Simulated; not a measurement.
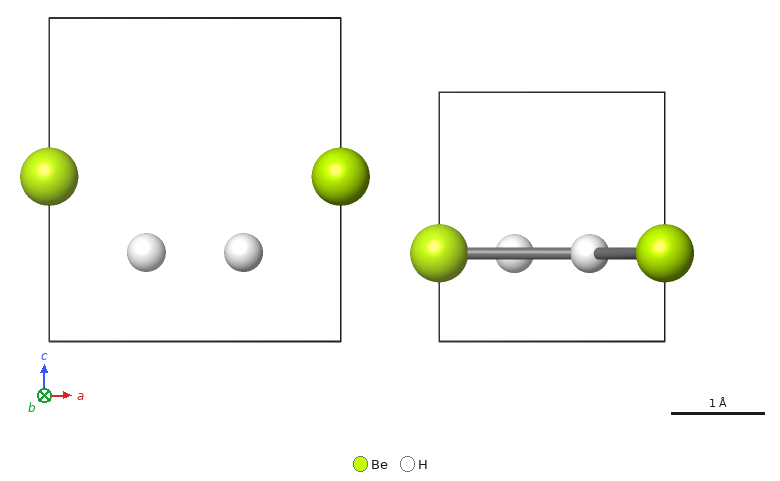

Two geometries of a crystal of BeH$_{2}$ (a generated structure, set up in P6mm) (coarse preliminary run), drawn at one scale. One is the start of a relaxation, the other its converged end. A ball-and-stick model of the cell of the calculation, seen along the b axis.

These are results of DFT PBE, scalar-relativistic, plane waves, PAW, not measurements. Set-up: plane-wave cutoff 420 eV; k-point mesh 6 × 6 × 6; occupations gaussian; smearing width 0.1 eV; no spin polarisation; cell and atoms relaxed; force threshold 0.04 eV/Å; at most 70 steps.

**Which one is relaxed?**

The right one is the relaxed one. The Be atom moves most relative to the cell: 0.42 Å along −c. Largest moves by element: Be 0.42 Å, H 0.21 Å. Cell: a = b 3.630 → 2.810 Å (−22.6 %), c 3.488 → 2.687 Å (−23.0 %). Volume −53.8 %. Among the contacts that change: Be–H 2.250 → 1.622 Å. The space group (tolerance 0.01 Å) goes from P6mm (No. 183) to P6/mmm (No. 191). Over 9 accepted moves (11 points after the start) the energy falls by 2.456 eV per cell of the calculation. Largest force component: 1.4 eV/Å at the start, 0.0011 eV/Å at the end. Pressure: −16.61 GPa at the start and −0.02 GPa at the end. At 2 points the geometry stayed and the basis and grid were re-selected for the new cell (energy shift of 4.5 meV per cell of the calculation at most each time).

Time and hardware: the PBE cell relaxation behind this (3 atoms in its input) took 23 s of wall time on one thread of Intel Xeon at 2.5 GHz (Skylake/Cascade Lake), with a peak memory of 0.31 GiB. The command was `dft run input.yaml --threads 1 --pin off --max-ram 2560MiB --backend cpu --events-out ev --progress --plain --runs-dir out`. The host was shared, and the program was a development build.
